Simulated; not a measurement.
**What a change does: single-point calculation on Cr**

System: Cr (P6₃/mmc, 2 atoms in the cell).
Method of run A: DFT, PBEsol, plane waves (420 eV) with PAW, scalar-relativistic, no spin polarisation.

Text and figures count atoms from 1; the logs count them from 0 in places.

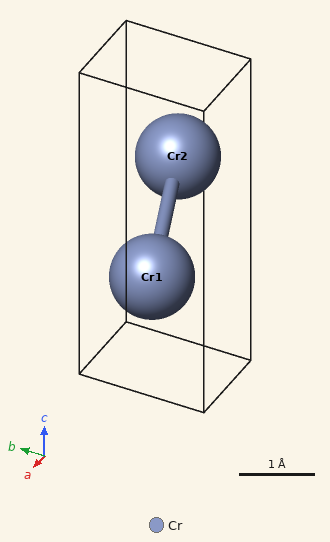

The structure as given in the input (ball-and-stick view of the cell of the calculation, seen at an oblique angle; atoms are numbered from 1 in the order of the input). Near neighbours in the crystal (not all of them lie inside the picture): Cr has 12 Cr at 2.39 to 2.54 Å.

**Input file, run A**
```yaml
crystal:
  lattice:
    - [2.3928794039, 0.0, 0.0]
    - [-1.196439702, 2.072294352, 0.0]
    - [0.0, 0.0, 4.2656490827]
  atoms:
    - { symbol: Cr, position: [0.3333333333, 0.6666666667, 0.25] }
    - { symbol: Cr, position: [0.6666666667, 0.3333333333, 0.75] }
hamiltonian:
  xc: pbesol
  pseudopotentials:
    kind: paw
    paw:
      Cr: "pseudopotentials/Cr.paw"
basis:
  ecutwfc: 420
  fft_grid_basis: typed
kpoints:
  mp_grid: { grid: [16, 16, 8], shift: [0, 0, 0] }
magnetization:
  spin_polarized: false
scf:
  occupations: { method: fermi_dirac, width: 0.1 }
  lower_state_search: "off"
output:
  stress: true
```

Hardware: 2 threads of Arm Neoverse V2, 24 GiB of memory available, shared host.

**Output, shortened to warnings, some set-up lines, iterations and results (run A)**
```
Warning: [file] the record states the generating functional pbe (its physics header spells it `PBE`), which answers neither for hamiltonian.xc's functional nor for the pbesol family's — results may be inconsistent (PPs are generated against a specific XC)
Basis set: ecut = 420 eV, 387 PW (Γ)
Symmetry: 24 space group operations
k-points: 150 of 2048
Initial density: superposition of atomic densities (neutral atoms: chi_scale 0, normalization atom), corrected by the library's trained network
[...]
SCF iter   1: F=—  HF=-6697.458782 eV  |F-HF|=—  |Δ(HF+E_count)|=         —  Δρ=7.71e-3  dr2=4.62e-3  ethr=1.77e-3  ⟨swp⟩=3.7  Hψ=9707  notcnv=0
SCF iter   2: F=—  HF=-6697.457912 eV  |F-HF|=—  |Δ(HF+E_count)|=   8.69e-4  Δρ=3.45e-3  dr2=9.11e-4  ethr=1.65e-5  ⟨swp⟩=2.8  Hψ=5974  notcnv=0
SCF iter   3: F=—  HF=-6697.457974 eV  |F-HF|=—  |Δ(HF+E_count)|=   6.17e-5  Δρ=1.19e-3  dr2=1.06e-4  ethr=3.25e-6  ⟨swp⟩=1.0  Hψ=2726  notcnv=0
SCF iter   4: F=—  HF=-6697.457968 eV  |F-HF|=—  |Δ(HF+E_count)|=   5.69e-6  Δρ=1.14e-4  dr2=8.45e-7  ethr=3.79e-7  ⟨swp⟩=3.0  Hψ=5009  notcnv=0
SCF iter   5: F=—  HF=-6697.457966 eV  |F-HF|=—  |Δ(HF+E_count)|=   2.08e-6  Δρ=3.05e-5  dr2=9.97e-8  ethr=3.02e-9  ⟨swp⟩=2.1  Hψ=3807  notcnv=0
SCF iter   6: F=-6697.457966 eV  HF=-6697.457966 eV  |F-HF|=1.38e-9  |Δ(HF+E_count)|=   2.79e-8  Δρ=5.82e-6  dr2=3.86e-9  ethr=3.56e-10  ⟨swp⟩=2.0  Hψ=8522  notcnv=0
SCF 1 converged in 6 iterations: F = -6697.457966 eV  dr2 = 3.86e-9
SCF converged after 6 iterations
Free energy (F): -6697.457966 eV
Harris-Foulkes:  -6697.457966 eV  (|F-HF|=1.38e-9)
Internal energy: -6697.363847 eV  (E = F + TS)
E sigma→0 (E₀):  -6697.410906 eV
Entropy (-TS):   -0.094120 eV (-47.060 meV/atom)
Fermi energy:    21.173321 eV
--- Per-component energies (eV) ---
  E_band       = -230.650935
  E_kinetic    = 694.478437
  E_local      = -2211.596301  (includes V_loc(G=0)·N_el)
  E_nonlocal   = 163.719385
  E_hartree    = 982.184338
  E_xc         = -280.377258
  E_vxc        = -359.394073  (∫ρ·V_xc dr)
  E_paw        = -2336.839156  (= ΣΔE_a)
  E_vpaw       = -482.224797  (= ΣTr[D̂ρ^β])
  E_aug_tail   = 0.000696  (compensation charges beyond the density's cutoff)
  E_ewald      = -3709.253988
  E_core_change = 0.319999  (= ΣΔE_core)
  E_smearing   = -0.094120  (= −TS)
  E_closure    = 0.000000  (closes the sum)
  Σ components = -6697.457966   (vs F -6697.457966, Δ=0.00e0)
--- Stress (GPa, compression-positive) ---
       26.199245       0.000000      -0.000000
        0.000000      26.199245      -0.000000
       -0.000000      -0.000000      23.703885
  P = ⅓ Tr σ = 25.3675 GPa (253.675 kbar)
```

For run B the input was changed thus:
```diff
-    - [2.3928794039, 0.0, 0.0]
-    - [-1.196439702, 2.072294352, 0.0]
-    - [0.0, 0.0, 4.2656490827]
+    - [2.5242524572, 0.0, 0.0]
+    - [-1.2621262286, 2.1860667535, 0.0]
+    - [0.0, 0.0, 4.4998403015]
```

Predict how the results change.

With the same functional and potentials, run B lies 16.6 meV per atom lower. The pressure goes from 25.37 to −16.77 GPa. The volume per atom goes from 10.58 to 12.42 Å³. The number of SCF iterations is the same. The plane waves at Γ go from 387 to 513.

**Output, shortened to warnings, some set-up lines, iterations and results (run B)**
```
Warning: [file] the record states the generating functional pbe (its physics header spells it `PBE`), which answers neither for hamiltonian.xc's functional nor for the pbesol family's — results may be inconsistent (PPs are generated against a specific XC)
Basis set: ecut = 420 eV, 513 PW (Γ)
Symmetry: 24 space group operations
k-points: 150 of 2048
Initial density: superposition of atomic densities (neutral atoms: chi_scale 0, normalization atom), corrected by the library's trained network
[...]
SCF iter   1: F=—  HF=-6697.492161 eV  |F-HF|=—  |Δ(HF+E_count)|=         —  Δρ=6.26e-3  dr2=4.41e-3  ethr=1.77e-3  ⟨swp⟩=4.1  Hψ=21323  notcnv=0
SCF iter   2: F=—  HF=-6697.491306 eV  |F-HF|=—  |Δ(HF+E_count)|=   8.56e-4  Δρ=2.92e-3  dr2=1.11e-3  ethr=1.58e-5  ⟨swp⟩=2.0  Hψ=5770  notcnv=0
SCF iter   3: F=—  HF=-6697.491166 eV  |F-HF|=—  |Δ(HF+E_count)|=   1.40e-4  Δρ=6.55e-4  dr2=4.13e-5  ethr=3.96e-6  ⟨swp⟩=1.8  Hψ=3973  notcnv=0
SCF iter   4: F=—  HF=-6697.491170 eV  |F-HF|=—  |Δ(HF+E_count)|=   3.95e-6  Δρ=1.11e-4  dr2=1.58e-6  ethr=1.48e-7  ⟨swp⟩=2.1  Hψ=5288  notcnv=0
SCF iter   5: F=-6697.491170 eV  HF=-6697.491170 eV  |F-HF|=2.37e-8  |Δ(HF+E_count)|=   3.80e-7  Δρ=2.40e-5  dr2=5.19e-8  ethr=5.63e-9  ⟨swp⟩=2.3  Hψ=4980  notcnv=0
SCF iter   6: F=-6697.491170 eV  HF=-6697.491170 eV  |F-HF|=2.13e-10  |Δ(HF+E_count)|=   3.11e-8  Δρ=2.15e-6  dr2=4.42e-10  ethr=1.86e-10  ⟨swp⟩=2.0  Hψ=9470  notcnv=0
SCF 1 converged in 6 iterations: F = -6697.491170 eV  dr2 = 4.42e-10
SCF converged after 6 iterations
Free energy (F): -6697.491170 eV
Harris-Foulkes:  -6697.491170 eV  (|F-HF|=2.13e-10)
Internal energy: -6697.378768 eV  (E = F + TS)
E sigma→0 (E₀):  -6697.434969 eV
Entropy (-TS):   -0.112401 eV (-56.201 meV/atom)
Fermi energy:    17.553080 eV
--- Per-component energies (eV) ---
  E_band       = -328.915883
  E_kinetic    = 684.310707
  E_local      = -2489.171105  (includes V_loc(G=0)·N_el)
  E_nonlocal   = 160.428711
  E_hartree    = 1073.692216
  E_xc         = -276.881505
  E_vxc        = -354.702441  (∫ρ·V_xc dr)
  E_paw        = -2333.870229  (= ΣΔE_a)
  E_vpaw       = -477.165783  (= ΣTr[D̂ρ^β])
  E_aug_tail   = 0.000749  (compensation charges beyond the density's cutoff)
  E_ewald      = -3516.208312
  E_core_change = 0.319999  (= ΣΔE_core)
  E_smearing   = -0.112401  (= −TS)
  E_closure    = 0.000000  (closes the sum)
  Σ components = -6697.491170   (vs F -6697.491170, Δ=0.00e0)
--- Stress (GPa, compression-positive) ---
      -17.294820      -0.000000       0.000000
       -0.000000     -17.294820       0.000000
        0.000000       0.000000     -15.733295
  P = ⅓ Tr σ = -16.7743 GPa (-167.743 kbar)
```

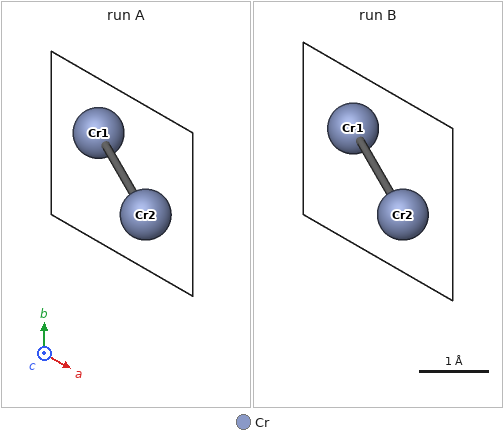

The two input geometries at one scale (ball-and-stick view of the cell of the calculation, along the c axis). No atom moves by more than 0.005 Å relative to the cell. Cell: a = b 2.393 → 2.524 Å (+5.5 %), c 4.266 → 4.500 Å (+5.5 %). Volume +17.4 %. Among the contacts that change: Cr1–Cr2 2.541 → 2.681 Å, Cr1–Cr1 2.393 → 2.524 Å.

**The two runs side by side**

```csv
quantity,run A,run B
outcome,converged,converged
free energy per atom (eV),−3348.7290,−3348.7456
"energy per atom, smearing taken to zero (eV)",−3348.7055,−3348.7175
pressure (GPa),25.37,−16.77
volume per atom (Å³),10.58,12.42
SCF iterations,6,6
irreducible k-points,150,150
plane waves at Γ,387,513
wall time (shared host),1.2 s,1.7 s
```

For both runs: Warnings: the PAW datasets were made with another functional. The run has no spin polarisation, so a magnetic state may lie lower. For run A: The cell is under a pressure of 25 GPa at this level, so it is not at its volume of zero pressure. For run B: The cell is under a tension of 16.8 GPa at this level, so it is not at its volume of zero pressure.
